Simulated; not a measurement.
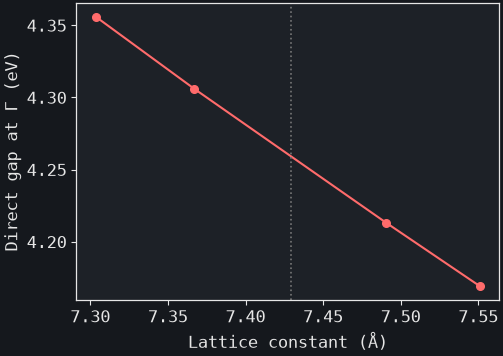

Direct gap at Γ. One run is left out (dotted line).

System: zincblende KBr, space group F-43m (No. 216), 2 atoms in the primitive cell. The cell is scaled uniformly. PBE, built-in PAW set, no spin polarisation, no spin-orbit coupling, 11×11×11 k mesh, 420 eV cutoff, Fermi-Dirac smearing of 0.08 eV.

| cell | Γ (eV) | pressure (GPa) |
| --- | --- | --- |
| a = 7.303 Å | 4.36 | 0.6 |
| a = 7.367 Å | 4.31 | 0.3 |
| a = 7.491 Å | 4.21 | −0.2 |
| a = 7.551 Å | 4.17 | −0.4 |

### Fill in the row for a = 7.429 Å.

A fit through the other points against the logarithm of the volume gives 4.26 eV at Γ (a straight line). The run itself gives 4.26 eV, within 0.01 eV of the estimate.

Spin-orbit coupling is left out, which matters for Br. LDA, GGA and most meta-GGA functionals understate gaps. The usual form of KBr is rocksalt. A mesh with an odd division misses points of the zone boundary, where a smaller gap can lie.

Timing: 5 timed runs behind this (inputs of 2 atoms) took 7.3 to 28 s of wall time each (median 7.9 s), on one thread (processor not recorded). The program was a development build.
